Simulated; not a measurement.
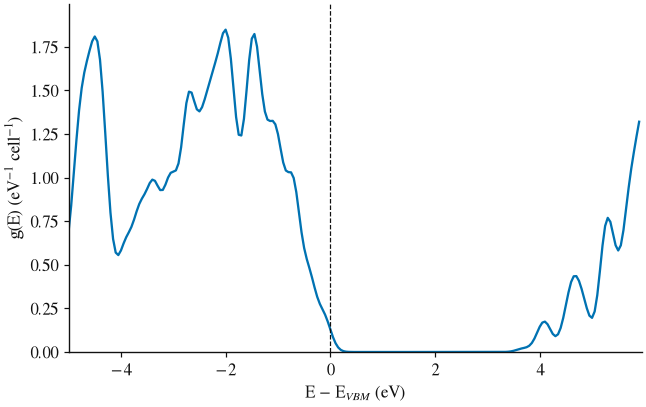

Density of states. Energies are counted from the top of the valence band. The curve is built from the levels of the k mesh with Gaussians 0.3 eV wide, which also blur the band edges.

Structure: BeS, space group F-43m, 2 atoms in the cell, zincblende type, hydrostatic strain +1.5%.

Computed with an electronic-structure code: DFT, r2SCAN, plane waves, PAW, no spin polarisation, 10×10×10 k mesh, 500 eV cutoff.

Q: Is there a gap at the Fermi level, and how wide?

A: There is a gap; over the k points computed it is 3.68 eV (indirect; the smallest direct gap is 6.16 eV).

Cost: the r2SCAN single point behind this (2 atoms in its input) needed 1.7 s (wall time) on 2 threads of AMD EPYC 7B13 (Zen 3). The host was shared with other jobs. The program was a development build.
